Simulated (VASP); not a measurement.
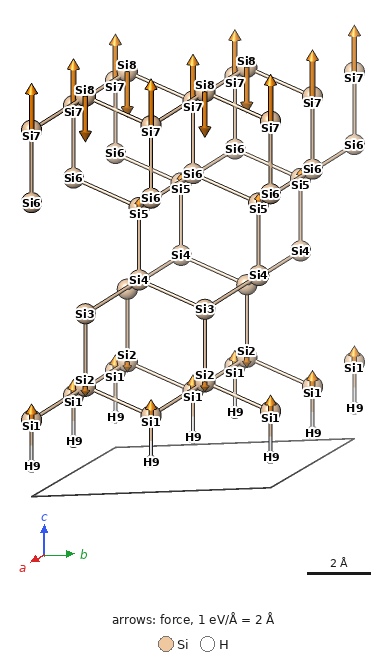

Starting geometry of a slab of composition Si8H with the computed forces as orange arrows. The picture is a ball-and-stick view of the 2 × 2 repeat of the cell, outlined in the plane, without the vacuum, seen slightly off an axis.

The run lets the atoms move in a fixed cell.

All numbers below come from VASP 6.6.1, Kohn-Sham DFT of a periodic cell, PBE, VASP PAW PBE potentials, recommended.

Input file:
```
PREC = Accurate
ENCUT = 520
EDIFF = 1E-7
ISMEAR = 0
SIGMA = 0.05
LREAL = F
LASPH = T
NELM = 120
ALGO = Normal
ISIF = 2
LWAVE = F
LCHARG = F
LDIPOL = T
IDIPOL = 3
DIPOL = 0.5 0.5 0.500
GGA = PE
IBRION = 2
NSW = 90
EDIFFG = -0.02
KPAR = 2
```

Run as
```bash
cat potpaw_PBE.64/Si/POTCAR potpaw_PBE.64/H/POTCAR > POTCAR
mpirun -np 2 vasp_std > vasp.out
```

Is this structure relaxed? If not, where do the atoms go?

It isn't relaxed: the largest force vector, on Si7, is 0.78 eV/Å. The final displacements follow the starting forces only in part (cosine between the two patterns 0.73). The energy falls by 63.3 meV per cell of the calculation in 18 geometry steps. Largest force component: 0.78 eV/Å at the start, 0.0018 eV/Å at the end. The largest move relative to the layer's centre is that of Si8, 0.15 Å along the normal (−c). By element the largest moves are Si 0.15 Å, H 0.04 Å. The lattice vectors keep their values. Near-neighbour distances that change, for instance: Si7–Si8 2.368 → 2.318 Å, Si6–Si7 2.368 → 2.386 Å, Si1–Si2 2.368 → 2.359 Å, Si1–H9 1.500 → 1.504 Å. Bond angles that change, for instance: Si6–Si7–Si8 109.5° → 105.6°, Si8–Si7–Si8 109.5° → 113.0°.

Timing: the PBE relaxation behind this (9 atoms in its input) took 16 min of wall time on 2 MPI ranks of AMD EPYC 7R13 (Zen 3). The host was shared with other jobs, which can slow a run.
